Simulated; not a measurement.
Molecular dynamics, with input and output: CH$_{20}$O$_{9}$ (part 5 of 5)

Continued. System: CH$_{20}$O$_{9}$ (disordered cell, 30 atoms in the cell). Method: DFT LDA, scalar-relativistic, plane waves, PAW, no spin polarisation; cutoff 420 eV, 1×1×1 k-mesh, Fermi–Dirac smearing of 0.05 eV. It belongs to a series of runs on one base structure; here: dynamics from the start.

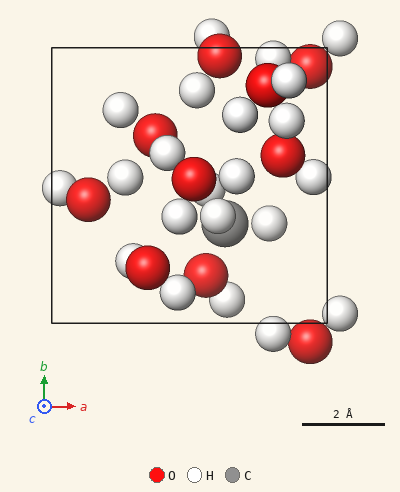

Figure 1. The geometry at step 300 of the log (spheres-only view of the cell of the calculation, along the c axis).

**Notes**

The input asks for low accuracy. The k-point mesh may be coarse for a cell of this size, so the results may not be converged. So short a trajectory is not equilibrated. The logged temperature at the start can lie below the typed one, since it is counted over all degrees of freedom.

Timing: the LDA dynamics run behind this (30 atoms in its input) took 5.7 min of wall time on one thread of Arm Neoverse V1, with a peak memory of 0.33 GiB. The host was shared, and the program was a development build.
